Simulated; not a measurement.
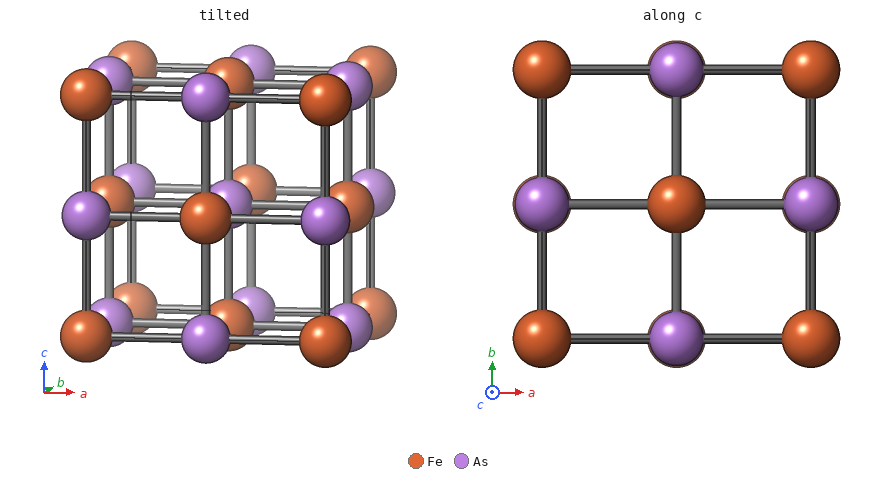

A ball-and-stick rendering, viewed slightly off an axis and along the c axis. Lines trace the edges of the conventional unit cell. Cell: a = 5.15 Å, b = 5.15 Å, c = 5.15 Å, α = 90.00°, β = 90.00°, γ = 90.00°.

The model is a generated cell, made by putting these elements into a known structure type (the compound may or may not exist in this form); its atoms and cell weren't optimised. A calculation with the program used it as input.

Question: Characterise what is shown.

Answer: Chemical formula FeAs. It belongs to space group Fm-3m (No. 225) and has a face-centred cubic lattice. In terms of structure types, this is rock salt (NaCl type). Cell content 4 Fe, 4 As; Z = 4. Fe is linked to six As in an octahedral arrangement at about 2.6 Å. Each As atom has six Fe in an octahedral arrangement at about 2.6 Å around it. The bonds build a three-dimensional framework.

The calculation used DFT, PAW plane waves, r2SCAN, with an energy cutoff of 500 eV, k-points about 0.35 Å⁻¹ apart, Fermi-Dirac smearing of 0.1 eV, collinear spins.

Question: Which atoms carry magnetic moments in this run, and how do they order?

Answer: The state reached is antiferromagnetic. Sizes: Fe 3.1 μB; net moment 0.0 μB in the run's cell of 4 atoms.

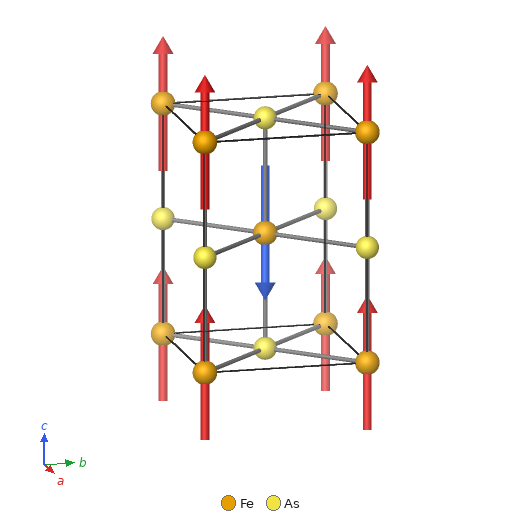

Site moments above 0.25 μB as arrows, small induced ones on non-metal atoms left out (red along the largest or up, blue against, purple across). The run's cell of 4 atoms is drawn in a reduced setting, so axes and origin can differ from the first picture.

Question: Is the electronic structure metallic or gapped?

Answer: A metal: bands cross the Fermi level.

Question: How charged are the atoms, by the Bader scheme?

Answer: Fe +0.75 e; As -0.75 e.

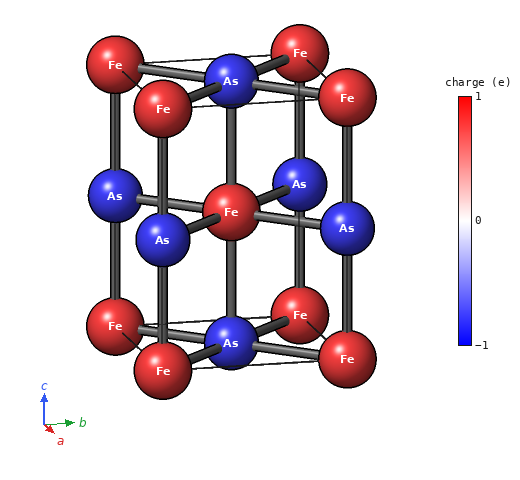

The atoms coloured by those charges. The run's cell of 4 atoms is drawn in a reduced setting, so axes and origin can differ from the first picture.

Question: Does the calculation find this structure at rest?

Answer: No. All forces vanish to within 0.01 eV/Å. The pressure is -4.9 GPa, so the cell would contract.

Run time: the run behind this (4 atoms in its input) took 4.7 min of wall time on one thread (processor not recorded). The program was a development build.
